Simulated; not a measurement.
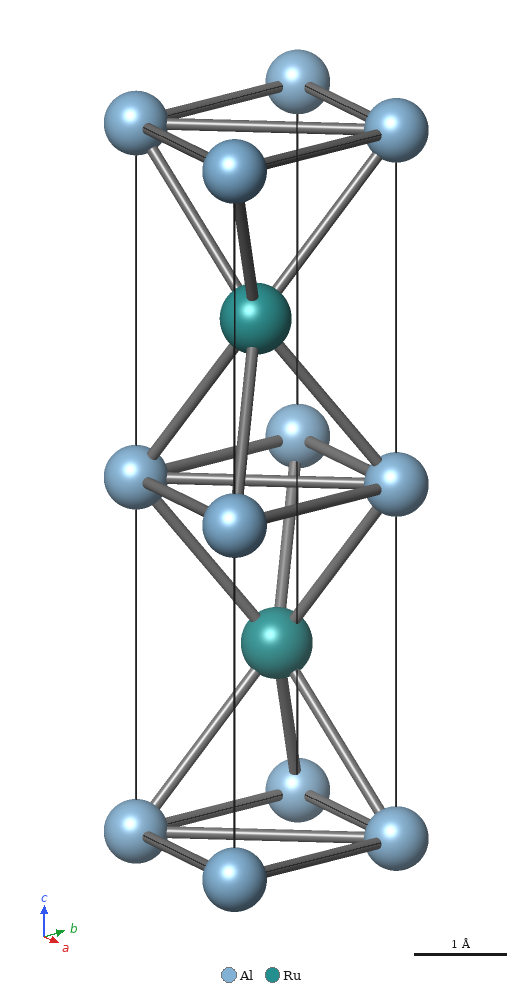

An orthographic ball-and-stick view of the structure, slightly off an axis. One conventional unit cell is framed, with atoms on its boundary repeated. Cell: a = 2.88 Å, b = 2.88 Å, c = 7.91 Å, α = 90.00°, β = 90.00°, γ = 120.00°.

Origin of the cell: a structure type filled with these elements by a generator (whether the compound takes this form wasn't checked). Earlier steps of the study, as a rule a relaxation of our own, may have changed the cell and positions, so they can lie some per cent off the listed ones. A calculation with the program used it as input.

> What structure is drawn here?

Composition: AlRu. The space group is P6_3/mmc (No. 194); the lattice is primitive hexagonal. The structure is of the kind named nickel arsenide (NiAs) type. The cell has 4 atoms, namely 2 Al, 2 Ru. Each Al atom is coordinated by six Al and six Ru in a distorted cuboctahedral arrangement (about 2.9 Å to Al, 2.6 Å to Ru). Around each Ru lie six Al and six Ru in a distorted anticuboctahedral arrangement (about 2.6 Å to Al, 2.9 Å to Ru). The bonds build a three-dimensional framework.

Method: DFT PBE, scalar-relativistic, plane waves, PAW; 420 eV cutoff, an 18×18×6 mesh of k-points, Gaussian smearing of 0.1 eV, no spin polarisation.

> Is it conducting or gapped at this level?

No gap: in this calculation bands cross the Fermi level.

> What are the atomic charges by Bader's partition?

Al +1.67 e; Ru -1.67 e.

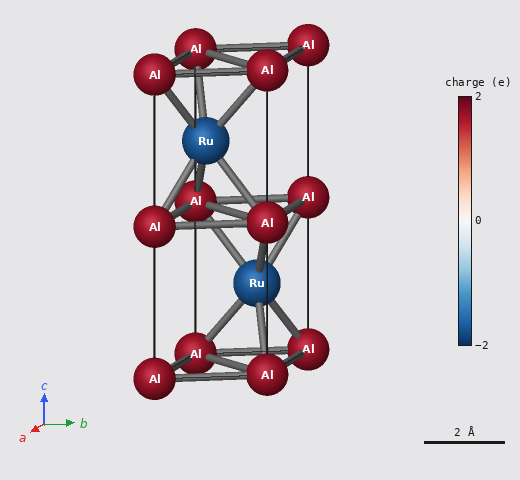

The atoms coloured by those charges. The run's cell of 4 atoms is drawn.

> Does this geometry sit at a stationary point of the energy?

Yes. All forces vanish to within 0.01 eV/Å. The pressure is 0.0 GPa, close to zero.

Run time: the PBE single point behind this (4 atoms in its input) took 2.1 min (wall time) on one thread of Intel Xeon at 2.5 GHz (Skylake/Cascade Lake), with a peak memory of 0.54 GiB. Launch command: `dft run input.yaml --threads 1 --pin off --max-ram 2560MiB --backend cpu --events-out ev --progress --plain --runs-dir out`. The host was shared with other jobs. The program was a development build.
